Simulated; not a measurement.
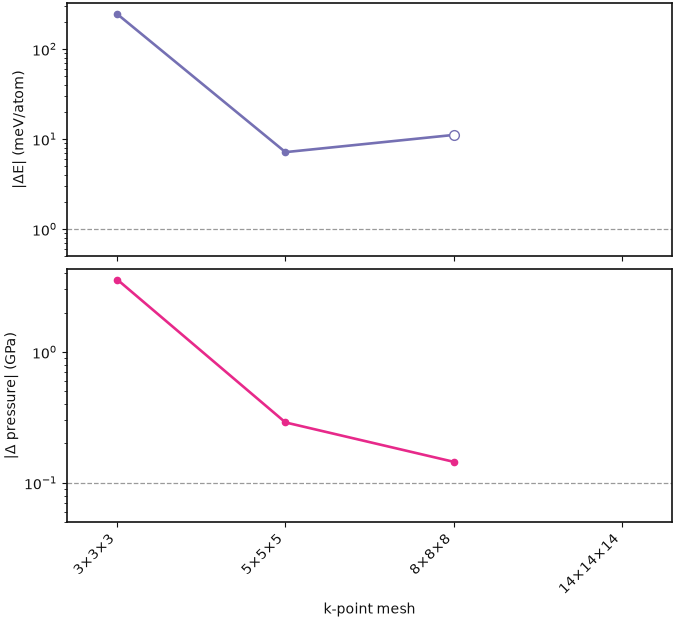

Convergence test: the k-point mesh is varied and all else is held.
The run: GaSb (Fm-3m, 2 atoms in the cell), by the program, DFT, PBE, PAW with the program's default frozen-core files, scalar-relativistic; cutoff 420 eV, Fermi–Dirac smearing of 0.05 eV.
ΔE is the free energy less its value at the densest setting, 14×14×14.
Dashed lines or grey bands mark the tolerance: 1 meV/atom and 0.1 GPa.
On logarithmic panels, open markers lie below the reference value and filled ones above.

Q: What is enough for the free energy to 1 meV/atom?

A: The free energy at the last setting but one, 8×8×8, is still more than 1 meV/atom from the densest setting's value, so the scan doesn't show it converged. It is off by 240 meV/atom at 3×3×3, 7.2 meV/atom at 5×5×5 and 11 meV/atom at 8×8×8.

Q: And the pressure, to 0.1 GPa?

A: The pressure at the last setting but one, 8×8×8, is still more than 0.1 GPa from the densest setting's value, so the scan doesn't show it converged. It is off by 3.6 GPa at 3×3×3, 0.29 GPa at 5×5×5 and 0.14 GPa at 8×8×8 (always above it).

Timing: 4 timed runs behind this (inputs of 2 atoms) took 2.6 to 7.5 s of wall time each, on one thread (processor not recorded). The program was a development build.
